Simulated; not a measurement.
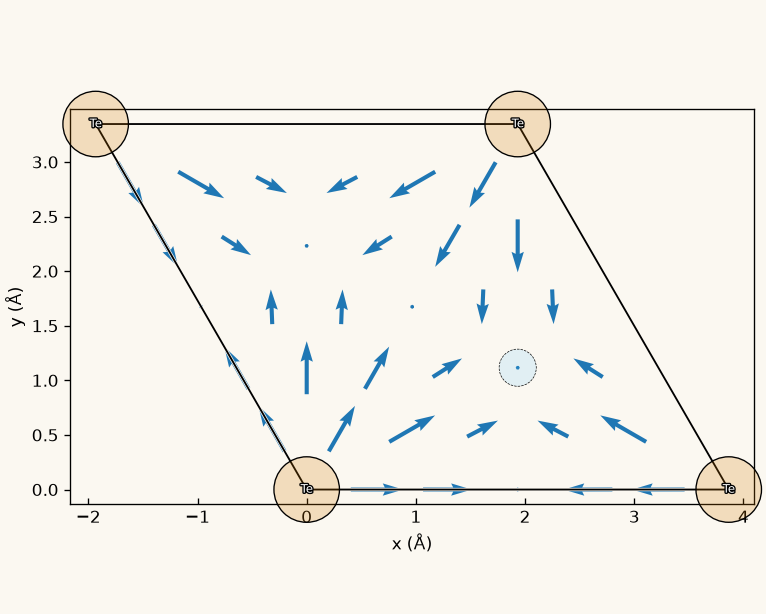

CO on a two-dimensional sheet of HfTe₂ of the 1H type (12 atoms of substrate and one adsorbate in a 2 × 2 cell). 
- CO (O end down) is moved over the surface cell at a fixed height above a rigid substrate; the origin of the map has the adsorbate above Te5; the height is held at 3.20 Å.
- Places are given modulo a cell vector. The map is drawn in real space over the plane of the surface.
- The grid has 6 × 6 points; 10 points were computed and 26 follow by symmetry.
- Places are given in fractions of the 1 × 1 surface cell.
- At a fixed height the lowest place need not be the adsorption site.
- The calculation used DFT PBE+D3(BJ), scalar-relativistic, plane waves, PAW. Settings: cutoff 420 eV, k-mesh 6×6×1, gaussian smearing 0.05 eV, no spin polarisation.

Drawn: arrows along the force (downhill), their lengths compressed, labelled circles for the atoms of the top layer and small ones for the second layer, the outline of one cell of the plane.

Q: The arrows alone are given. Where are the wells?

A: The arrows converge at a threefold hollow, (2/6, 4/6) of the cell vectors; a threefold hollow over a second-layer Hf atom, (4/6, 2/6) of the cell vectors (read from the interpolated surface).

The energy map of the same scan:

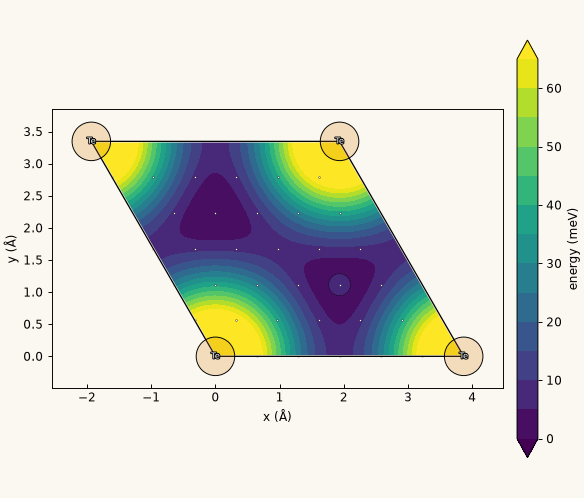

Energies are in meV, from the lowest grid point; between grid points the surface is interpolated.

PAW datasets: the set soft_1.

Timing: a run of the calculation behind this (14 atoms in its input) took 27 min (wall time) on 2 threads of Arm Neoverse V2. Command: `dft run input.yaml --threads 2 --pin off --max-ram 6144MiB --backend cpu --events-out ev --progress --plain --runs-dir out`. The host was shared with other jobs. The program was a development build.
